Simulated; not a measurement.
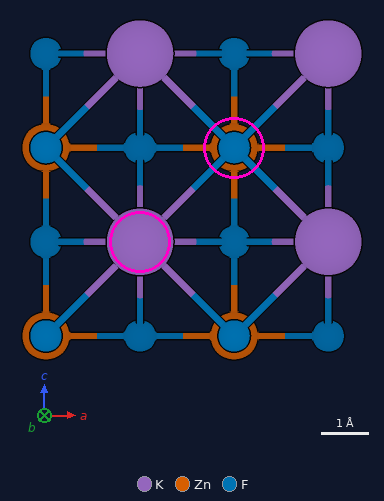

Perfect KZnF₃. A ball-and-stick model of the atoms within 4.6 Å of one point, in a slice 5.0 Å thick across the line of sight, seen along the b axis.

All numbers below come from an electronic-structure code, DFT, PBEsol, PAW, plane waves. Settings: plane-wave cutoff 420 eV; k-point mesh 1 × 1 × 1; mesh shifted by (0.25, 0.25, 0.25); no spin polarisation. Fermi-Dirac smearing of 0.01 eV. The axes drawn are those of the host's conventional cell.

A zinc atom is replaced by potassium and a potassium atom is replaced by zinc, the two sites 3.5 Å apart at the ringed places, in charge state 0. The supercell has 40 sites, and the atoms are relaxed at the host's cell.

### Predict the relaxed surroundings of the defect.

In the host the Zn atom has 6 F at 2.03 Å; the K atom ends with 6 F at 2.33 to 2.49 Å. In the host the K atom has 12 F at 2.87 Å; the Zn atom ends with 4 F at 1.89 to 2.02 Å. Of the host's atoms, a fluorine atom moves furthest from its site, by 0.92 Å. The K atom itself moves about 0.40 Å from where it was put, the exact value depending on how a shift of the host is counted. The Zn atom itself moves about 0.85 Å from where it was put, the exact value depending on how a shift of the host is counted.

The relaxed defect, seen from the same direction:

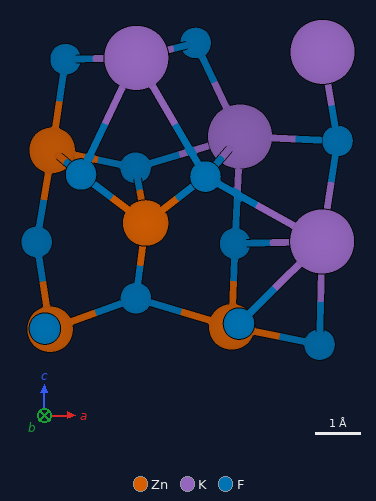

Limits of the set-up: the periodic images lie only 8.1 Å apart, so the values are limited by the cell's size.

Run time: the PBEsol relaxation behind this (40 atoms in its input) took 21 s (wall time) on 8 threads of AMD EPYC 9R45. The command was `dft run in.yaml --threads 8 --pin off --max-ram 13300MiB --runs-dir r --events-out ev --progress --plain`. The machine was shared with other jobs. The program was a development build.
